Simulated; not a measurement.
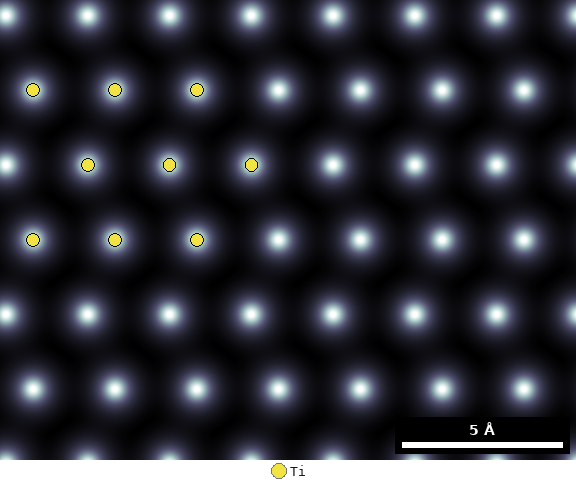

Map of the projected electrostatic potential of Ti (P6_3/mmc, No. 194) along [100]. Computed as the sum of neutral-atom potentials (tabulated electron scattering factors, B = 0.8 Å²) projected along the beam and smoothed by 0.25 Å; brighter is more positive. The display is stretched by a gamma of 0.7; percentages refer to the linear signal. Model: the input geometry of a calculation; the starting structure was generated, so it need not be a known form of this composition.

Coloured dots in one corner mark the columns of the model.

Question: Describe what the image shows.

Answer: The columns repeat on a rectangular net of 2.57 × 4.69 Å (plane group p2mg). All columns are alike (Ti). The shortest distance between visible columns is 2.49 Å in projection. Along the beam the structure repeats every 2.96 Å (by the cell; the image doesn't show it).

Cost: the run behind this (2 atoms in its input) needed 22 s (wall time) on 2 threads (processor not recorded). The program was a development build.
